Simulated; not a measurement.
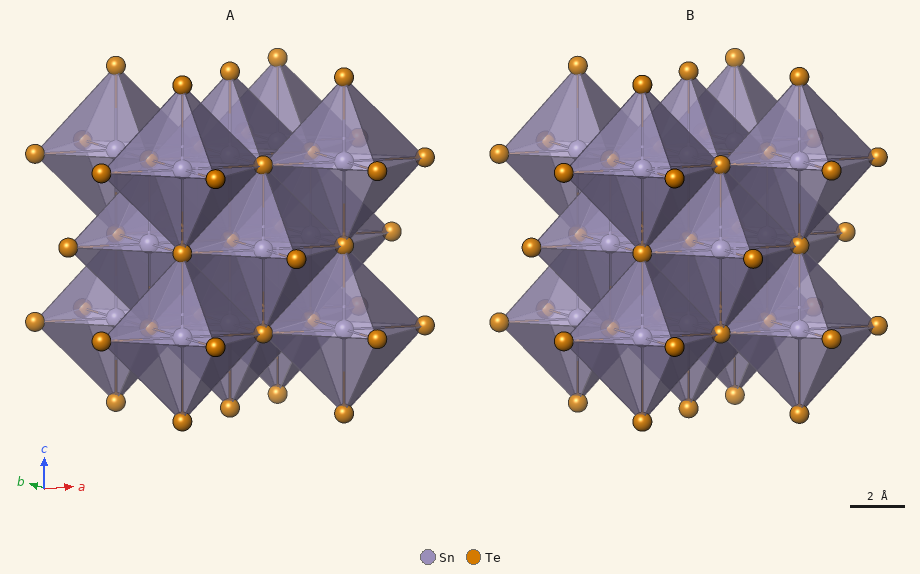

Two geometries of a crystal of SnTe (built on the rocksalt type) at its r2SCAN-relaxed geometry: one is the relaxed structure, the other was perturbed away from it. A polyhedral model of the conventional cell (4 times the calculation's cell), seen slightly off an axis. Lengths and directions refer to the drawn axes.

These are results of an electronic-structure code, DFT, r2SCAN, plane waves, PAW, not measurements. Set-up: plane-wave cutoff 500 eV; k-point mesh 8 × 8 × 8; occupations fermi dirac; smearing width 0.02 eV; no spin polarisation.

Which is the distorted one, and what does the distortion cost?

Structure A is the perturbed one. The cell is strained by −0.2 % along c and +3.0 % across it (volume +5.8 %). The atoms and the free axis were relaxed with r2SCAN under that strain, and this is a single point on that geometry. The energy rises by 21.9 meV per atom. Pressure: −0.1 GPa before, −2.2 GPa after. The principal stresses (compression positive) are 0.0 GPa along c and −3.2 GPa across it. All forces vanish by symmetry. Among the bonded contacts that change: Sn–Te 3.189 → 3.181 to 3.285 Å. The space group (tolerance 0.01 Å) goes from Fm-3m (No. 225) to I4/mmm (No. 139).

Time and hardware: of two timed runs behind this (r2SCAN single point; inputs of 2 atoms), the shorter needed 2.8 s of wall time and the longer 4.8 s, on 2 threads of AMD EPYC 7R13 (Zen 3). Launch command: `dft run input.yaml --threads 2 --pin off --max-ram 20275MiB --backend cpu --events-out ev --progress --plain --runs-dir out`. The hosts were shared with other jobs. The program was a development build.
